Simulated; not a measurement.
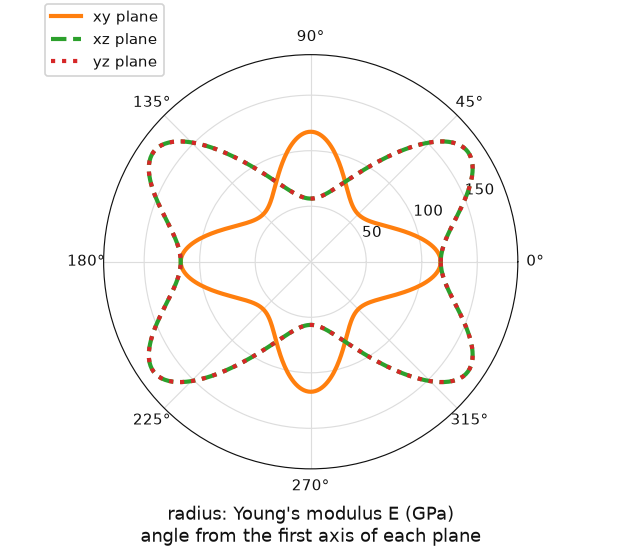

The picture above shows the Young's modulus as a function of direction in the xy, xz and yz planes.

Calculation: elastic stress-strain coefficients at zero temperature from small strains of the given cell, Voigt order xx yy zz yz xz xy, Cartesian axes of the cell vectors; plane waves with PAW datasets, Γ-centred k mesh. Level: PBE, no spin polarisation.

### For which of these solids was it computed?
A. AlGa₂N₃, I-4m2 (No. 119), 11.4 Å³/atom, ions relaxed
B. MgZn₃O₄, P-4m2 (No. 115), 12.3 Å³/atom, ions relaxed
C. AlN, P3m1 (No. 156), 10.7 Å³/atom, ions relaxed

B, MgZn₃O₄: E along x, y, z: 117, 117, 56.9 GPa. The others give: AlGa₂N₃, E along x, y, z: 281, 281, 165 GPa; AlN, E along x, y, z: 314, 314, 368 GPa.

Timing: 3 timed runs behind this (PBE elastic-constant; inputs of 6 to 16 atoms) took 11 to 43 min of wall time each, on 1 to 4 threads of various Arm Neoverse and Intel Xeon processors. The hosts were shared with other jobs. The program was a development build.
